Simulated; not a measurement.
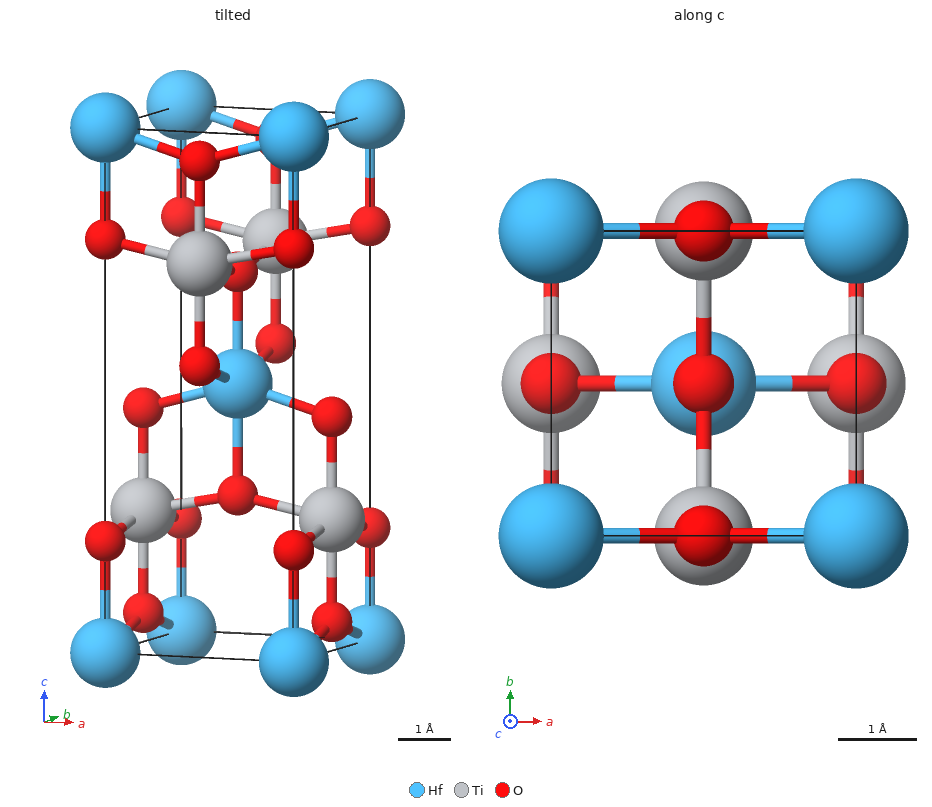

Crystal structure, ball-and-stick style, seen slightly off an axis and along the c axis. The parallelepiped is the conventional unit cell. Cell: a = 3.91 Å, b = 3.91 Å, c = 10.18 Å, α = 90.00°, β = 90.00°, γ = 90.00°.

Source of the structure: a structure type filled with these elements by a generator (whether the compound takes this form wasn't checked). Earlier steps of the study, as a rule a relaxation of our own, may have changed the cell and positions, so they can lie some per cent off the listed ones. The program was used for an electronic-structure calculation on it.

What can be read from this drawing?

Composition: HfTiO$_{4}$. Space group: I-4m2 (No. 119). Lattice: body-centred tetragonal. Cell content 2 Hf, 2 Ti, 8 O; Z = 2. Around each Hf lie six O at about 2.0 to 2.2 Å. Ti is surrounded by six O in a distorted octahedral arrangement at about 2.0 Å. O takes two kinds of site: 4e with two Ti and one Hf (about 2.0 Å to Ti, 2.2 Å to Hf); 4f with two Hf and one Ti (about 2.0 Å to Hf, 2.0 Å to Ti). Some metal-metal contacts may not be counted. The bonds build a three-dimensional framework.

Method used: DFT r2SCAN, scalar-relativistic, plane waves, PAW. It ran with wavefunction cutoff 500 eV, k-points about 0.23 Å⁻¹ apart, Gaussian smearing of 0.02 eV, no spin polarisation.

Is it conducting or gapped at this level?

A semiconductor at this level, with a gap of 2.57 eV, indirect.

What charge does Bader's analysis assign to each element?

Hf +2.73 e; Ti +2.38 e; O -1.31 to -1.25 e.

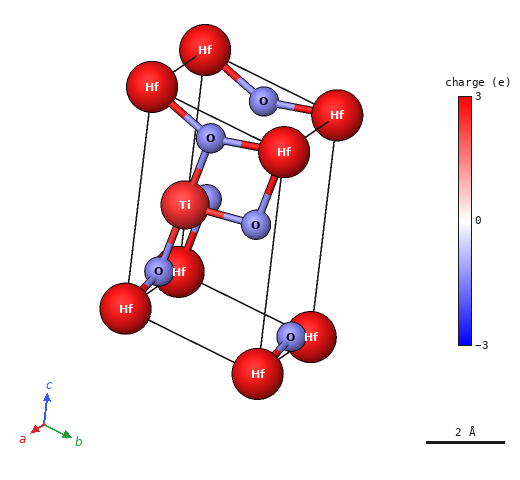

The atoms coloured by those charges. The run's cell of 6 atoms is drawn in a reduced setting, so axes and origin can differ from the first picture.

Can this geometry be taken as optimised?

No. The largest force is 0.10 eV/Å, on O. The pressure is -4.5 GPa, so the cell would contract.

Run time: the r2SCAN single point behind this (6 atoms in its input) needed 36 s on 4 threads of Intel Xeon 6975P-C (Granite Rapids), with a peak memory of 1.2 GiB. The command was `dft run input.yaml --threads 4 --pin off --max-ram 8192MiB --backend cpu --events-out ev --progress --plain --runs-dir out`. The host was shared with other jobs. The program was a development build.
